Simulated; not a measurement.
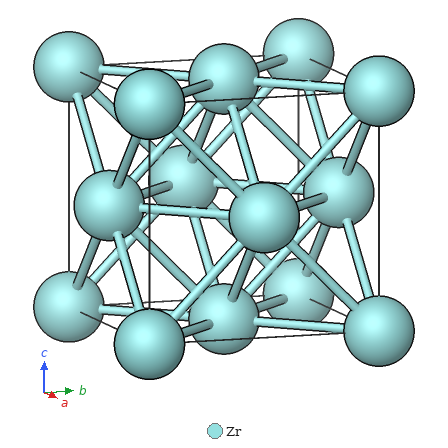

System: Zr, space group Fm-3m (No. 225). The picture shows the conventional cell.

Starting cell:
```xyz
1
Lattice="0.0000 2.2900 2.2900 2.2900 0.0000 2.2900 2.2900 2.2900 0.0000" Properties=species:S:1:pos:R:3 pbc="T T T"
Zr    0.0000    0.0000    0.0000
```

Input of one of the runs behind the figure:
```
crystal:
  lattice:
    - [0.0, 2.2590946988, 2.2590946988]
    - [2.2590946988, 0.0, 2.2590946988]
    - [2.2590946988, 2.2590946988, 0.0]
  atoms:
    - { symbol: Zr, position: [0.0, 0.0, 0.0] }
hamiltonian:
  xc: blyp
  pseudopotentials:
    kind: paw
    paw:
      Zr: "pseudopotentials/Zr.paw"
basis:
  ecutwfc: 420
  fft_grid_basis: typed
kpoints:
  mp_grid: { grid: [13, 13, 13], shift: [0, 0, 0] }
magnetization:
  spin_polarized: false
scf:
  occupations: { method: fermi_dirac, width: 0.1 }
  lower_state_search: "off"
output:
  stress: true
```

Calculation: plane-wave DFT, scalar-relativistic PAW made under PBE with cores redone for the functional, no dispersion; the given relaxed cell is scaled uniformly, energy at zero smearing counts from the unscaled cell, pressure at the given Fermi-Dirac smearing is positive in compression. Level: BLYP, no spin polarisation.

wave cutoff 420 eV; smearing width 0.1 eV; k mesh 13×13×13.

V(given) is 24.02 Å³/atom.

Describe the result: the energy change per atom and pressure against V/V(given). The V/V(given) takes the values 0.88, 0.92, 0.96, 1.00, 1.04, 1.08, 1.12.

A third-order Birch–Murnaghan fit gives V0 = 24.01 Å³/atom, B0 = 84.9 GPa and B′ = 3.3. The energy change per atom is 109 meV at V/V(given) 0.88 and 79 meV at 1.12; the lowest computed point is at V/V(given) 1.00 (0 meV). The pressure falls from 13.60 GPa at V/V(given) 0.88 to −7.78 GPa at 1.12, and changes sign near 1.00.

```json
{"V/V(given)": "0.88", "energy change per atom (meV)": "109", "pressure (GPa)": "13.60"}
{"V/V(given)": "0.92", "energy change per atom (meV)": "45", "pressure (GPa)": "8.31"}
{"V/V(given)": "0.96", "energy change per atom (meV)": "10", "pressure (GPa)": "3.88"}
{"V/V(given)": "1.00", "energy change per atom (meV)": "0", "pressure (GPa)": "0.16"}
{"V/V(given)": "1.04", "energy change per atom (meV)": "10", "pressure (GPa)": "-2.96"}
{"V/V(given)": "1.08", "energy change per atom (meV)": "37", "pressure (GPa)": "-5.59"}
{"V/V(given)": "1.12", "energy change per atom (meV)": "79", "pressure (GPa)": "-7.78"}
```

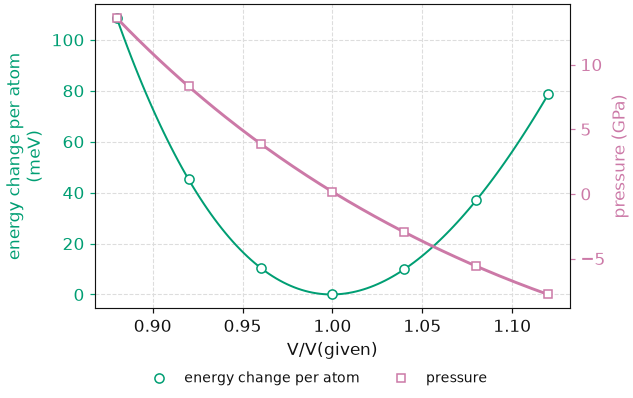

Time and hardware: 7 timed runs behind this (BLYP equation of state) took 0.96 to 1.4 s of wall time each (median 1.1 s), on 2 threads (processor not recorded). The program was a development build.
